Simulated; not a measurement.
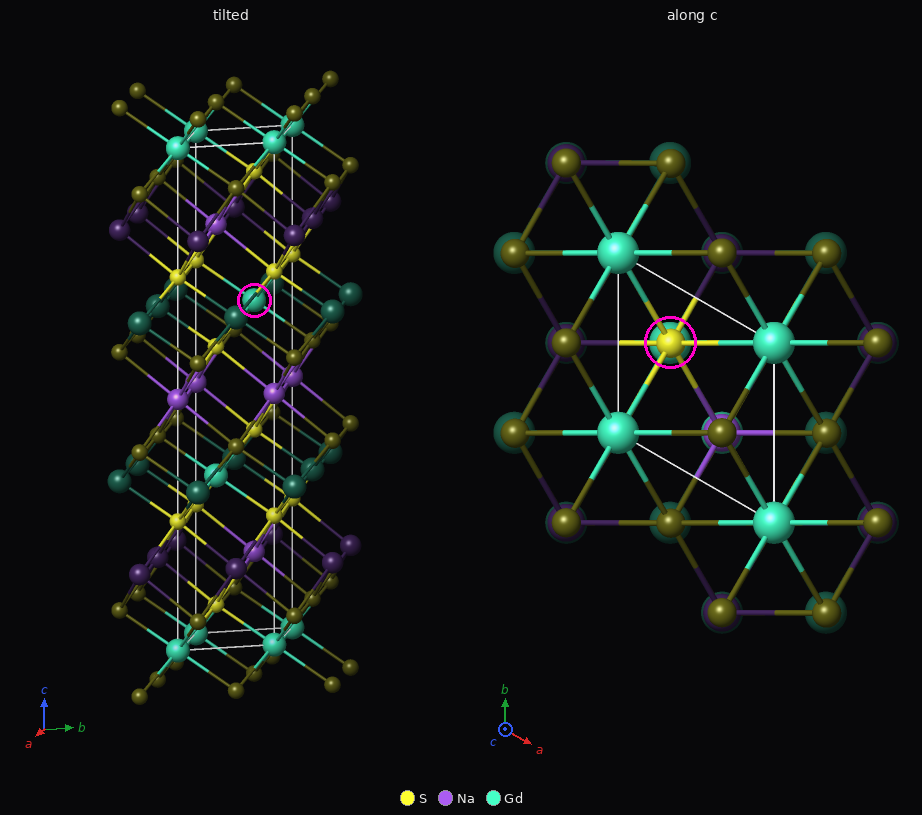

The image is a ball-and-stick drawing of a crystal, viewed slightly off an axis and along the c axis. One drawn cell (a repeat of the simulation cell) is framed, with atoms on its boundary repeated. Bonded atoms from the next cells complete the picture, in fainter colours.

The lattice constants are a = 4.038 Å, b = 4.038 Å, c = 20.072 Å, α = 90.00°, β = 90.00°, γ = 120.00°.

**Find the formula by counting the atoms in the cell.**

NaGdS2. The cell holds 3 Na, 3 Gd, 6 S, counting shared atoms by their share.

**Which atom does the ring mark, and what are its neighbours?**

It is a gadolinium atom, bonded to six S in an octahedral arrangement at about 2.8 Å.

**Give the coordination environment of Na.**

Six S in an octahedral arrangement at about 2.9 Å.

**Describe the connectivity.**

With all bonds counted the structure is a three-dimensional framework. Leaving out the bonds to Na, what remains is GdS2 layers parallel to (001).

**From which higher-symmetry structure does this one deviate slightly?**

It is a distorted form of a rhombohedral (trigonal R) structure, space group R-3m (No. 166) within 0.25 Å: α-NaFeO₂ type.

Provenance: a structure type known for this compound. The cell was then strained or its atoms displaced on purpose. It was set up as input for a calculation with the program.

Cost: the PBE+U single point behind this (4 atoms in its input) was stopped at its time limit after 1.7 min of wall time on 2 threads (processor not recorded). The program was a development build.
